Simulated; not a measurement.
```xyz
6
Lattice="8.4413 0.0000 0.0000 -4.2206 7.3104 0.0000 0.0000 0.0000 2.6391" Properties=species:S:1:pos:R:3 pbc="T T T"
Al    4.2206    0.0000    1.3195
Al   -2.1103    3.6552    1.3195
Al    2.1103    3.6552    1.3195
Fe    0.0000    0.0000    1.3195
Si    0.0000    4.8736    1.3195
Si    4.2207    2.4368    1.3195
```

Space group P6/mmm; a structure generated by program, which may or may not match a known phase; the program warned that a lower state may break the symmetry; spin-polarised.

Level of theory: DFT PBE, scalar-relativistic, plane waves, PAW.

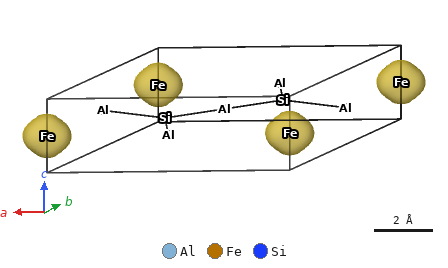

Al₃FeSi₂. Isosurface of the spin density at +0.3 e/Å³ (yellow), seen at an oblique angle. Sticks mark near contacts.

The density is the valence pseudo-density of a PAW calculation; it isn't the true density close to the nuclei.

Question: Describe the spin distribution.

Answer: The largest spin moments sit on Fe: +3.3 μB in one cell of 6 atoms: parallel main moments, as the calculation's own cell holds one site of this kind. The cell of the calculation (6 atoms) carries 3.5 μB of net spin moment.

The PBE single point behind this (6 atoms in its input) needed 23 min of wall time on one thread of Arm Neoverse V2, with a peak memory of 2.3 GiB. Command: `dft run input.yaml --threads 1 --pin off --max-ram 2560MiB --backend cpu --events-out ev --progress --plain --runs-dir out`. The host was shared with other jobs. The program was a development build.
